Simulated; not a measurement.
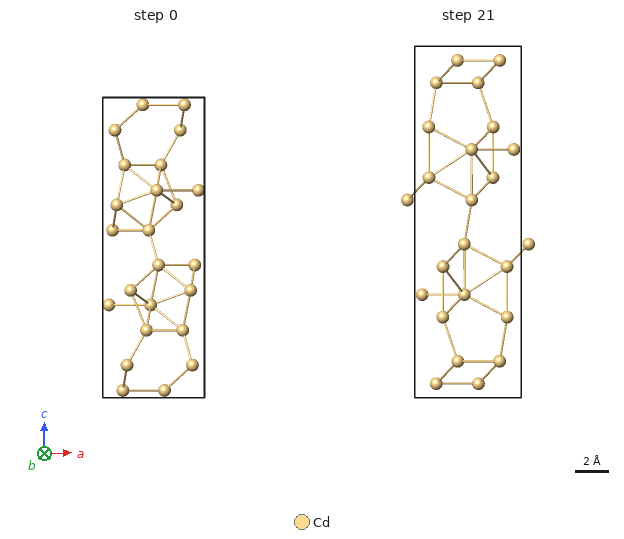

The structure of a crystal of Cd (built on the alpha-boron_166 type) (coarse preliminary run) before (left) and after (right) a relaxation, at one scale.

Style: ball-and-stick. Shown: the conventional cell (3 times the calculation's cell), along the b axis. Lengths and directions refer to the drawn axes.

Case: alpha-boron type (R-3m, No. 166).

Theory: DFT PBE, scalar-relativistic, plane waves, PAW.

The input:
```yaml
crystal:
  lattice:
    - [3.601379869, 2.0792576368, 6.1418010145]
    - [-3.601379869, 2.0792576368, 6.1418010145]
    - [0.0, -4.1585152735, 6.1418010145]
  atoms:
    - { symbol: Cd, position: [0.01019, 0.65361, 0.01019] }
    - { symbol: Cd, position: [0.01019, 0.01019, 0.65361] }
    - { symbol: Cd, position: [0.65361, 0.01019, 0.01019] }
    - { symbol: Cd, position: [0.98981, 0.34639, 0.98981] }
    - { symbol: Cd, position: [0.34639, 0.98981, 0.98981] }
    - { symbol: Cd, position: [0.98981, 0.98981, 0.34639] }
    - { symbol: Cd, position: [0.22118, 0.6306, 0.22118] }
    - { symbol: Cd, position: [0.22118, 0.22118, 0.6306] }
    - { symbol: Cd, position: [0.6306, 0.22118, 0.22118] }
    - { symbol: Cd, position: [0.77882, 0.3694, 0.77882] }
    - { symbol: Cd, position: [0.3694, 0.77882, 0.77882] }
    - { symbol: Cd, position: [0.77882, 0.77882, 0.3694] }
basis:
  ecutwfc: 420
kpoints:
  mp_grid: { grid: [3, 3, 3] }
hamiltonian:
  xc: pbe
scf:
  occupations: { method: gaussian, width: 0.1 }
  lower_state_search: "off"
output:
  forces: true
  stress: true
  eigenvalues: true
relax:
  adjacent_minimum: "off"
  f_tol: 0.04
  max_steps: 70
  cell: { stress_tol: 0.4 }
```

Q: Describe what moved and what it gained.

A: Over 16 accepted moves (21 points after the start) the energy falls by 8.876 eV per cell of the calculation. Largest force component: 3.7 eV/Å at the start, 0.0021 eV/Å at the end. Pressure: 25.99 GPa at the start and 0.00 GPa at the end. The line search rejected the trial steps at points 5, 14, 17 of the run, counted from 0. At 2 points the geometry stayed and the basis and grid were re-selected for the new cell (energy shift of 0.133 eV per cell of the calculation at most each time). The largest moves relative to the cell, 1.09 Å, are those of Cd1, Cd2, Cd3, Cd4, Cd5 and Cd6. Cd5 goes along [2 1 0]. Cell: a = b 7.203 → 7.528 Å (+4.5 %), c 18.425 → 21.565 Å (+17.0 %). Volume +27.8 %. Near-neighbour distances that change, for instance: Cd1–Cd2 2.568 → 4.562 Å, Cd1–Cd2 (another image) 4.634 → 2.966 Å, Cd7–Cd11 2.614 → 3.136 Å, Cd1–Cd7 2.637 → 3.102 Å. Near contacts open: Cd1–Cd2 (2.57 → 4.56 Å), Cd1–Cd3 (2.57 → 4.56 Å), Cd2–Cd3 (2.57 → 4.56 Å), Cd4–Cd5 (2.57 → 4.56 Å). Among the angles between lasting bonds that change: Cd3–Cd5–Cd11 129.2° → 160.9°, Cd3–Cd5–Cd7 124.0° → 107.2°, Cd7–Cd5–Cd8 107.0° → 99.8°. The space group stays R-3m (No. 166).

Timing: the PBE cell relaxation behind this (12 atoms in its input) needed 2 min of wall time on one thread (processor not recorded). The program was a development build.
